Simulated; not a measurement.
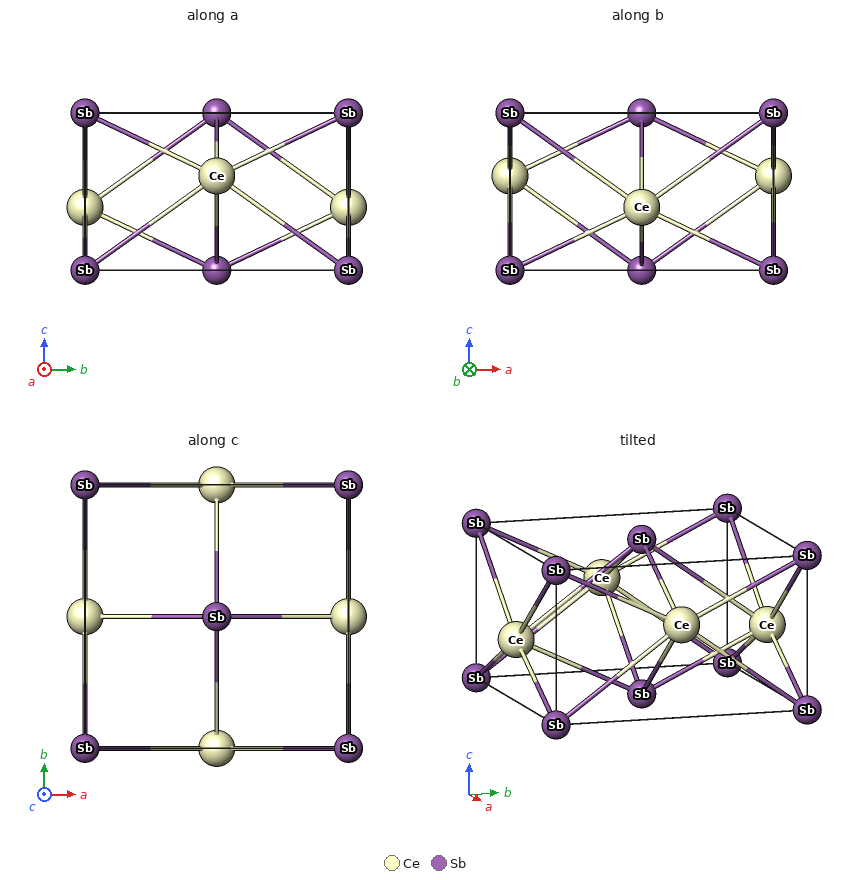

Structure drawing (ball-and-stick), viewed along the a axis, along the b axis, along the c axis and slightly off an axis. The edges of the conventional unit cell are marked.

Lattice parameters: a = 5.889 Å, b = 5.889 Å, c = 3.516 Å, α = 90.00°, β = 90.00°, γ = 90.00°. Put a along x and b in the xy plane.

Q: Write down what is shown as a POSCAR file, with free fractional coordinates to two decimals.

A:
```
Ce Sb
1.0
     5.889    0.000    0.000
     0.000    5.889    0.000
     0.000    0.000    3.516
Ce Sb
2 2
Direct
  0.50 0.00 0.40
  0.00 0.50 0.60
  0.00 0.00 0.00
  0.50 0.50 0.00
```

The initial geometry was a structure type filled with these elements by a generator (whether the compound takes this form wasn't checked). Earlier steps of the study, as a rule a relaxation of our own, may have changed the cell and positions, so they can lie some per cent off the listed ones. It was set up as input for a calculation with the program.

The PBE+U single point behind this (4 atoms in its input) was stopped at its time limit after 81 s of wall time on 2 threads of Arm Neoverse V2, with a peak memory of 1.1 GiB. The host was shared, so the time is rough. The program was a development build.
